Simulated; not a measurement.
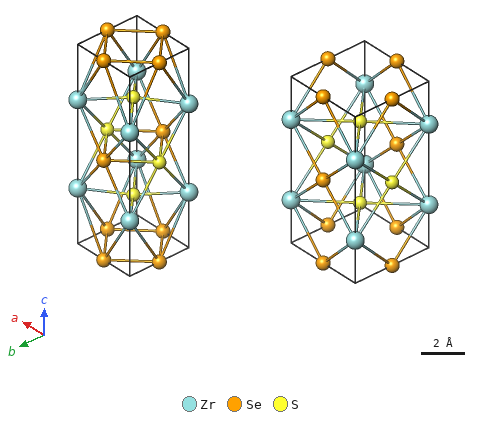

Two geometries of a crystal of Zr₂Se₃S₃ (built on the La2Tl3Sn3-47 type type), drawn at one scale. One is the start of a relaxation, the other its converged end. Style: ball-and-stick. Shown: the cell of the calculation, from a free direction.

All numbers below come from DFT, PBEsol, plane waves, PAW. (plane-wave cutoff 420 eV; k-point mesh 6 × 6 × 2; occupations fermi dirac; smearing width 0.03 eV; no spin polarisation; cell and atoms relaxed; force threshold 0.01 eV/Å; at most 120 steps)

### Which geometry has the lower energy?

The left one is the relaxed one. The energy falls by 6.275 eV per cell of the calculation in 14 accepted moves (17 points after the start). The largest force component goes from 0.31 to 0.0014 eV/Å. The pressure goes from −16.30 to 0.00 GPa. The line search rejected the trial step at point 8 of the run, counted from 0. At 2 points the geometry stayed and the basis and grid were re-selected for the new cell (energy shift of 8.4 meV per cell of the calculation at most each time). The largest moves relative to the cell, 0.22 Å, are those of Zr atoms. S and Se stay in place. The drawn cell changes as follows: a 4.543 → 3.680 Å (−19.0 %), b 4.572 → 3.672 Å (−19.7 %), c 9.303 → 11.147 Å (+19.8 %); the volume changes by −22.1 %. Near-neighbour distances that change, for instance: S–Se 3.223 → 2.599 Å, Se–Se 3.223 → 2.599 Å, S–Zr 3.223 → 2.612 Å, Se–Zr 3.305 → 3.607 Å. Bond angles that change, for instance: Zr–Se–Zr 87.2° → 61.2°, Zr–Se–Zr 92.8° → 118.8°, Zr–S–Zr 89.1° → 106.8°. The space group stays Pmmm (No. 47).

Run time: the PBEsol relaxation behind this (8 atoms in its input) took 1.9 min (wall time) on 4 threads of Arm Neoverse V1, with a peak memory of 0.77 GiB. Launch command: `dft run input.yaml --threads 4 --pin off --max-ram 4608MiB --backend cpu --events-out ev --progress --plain --runs-dir out`. The host was shared with other jobs. The program was a development build.
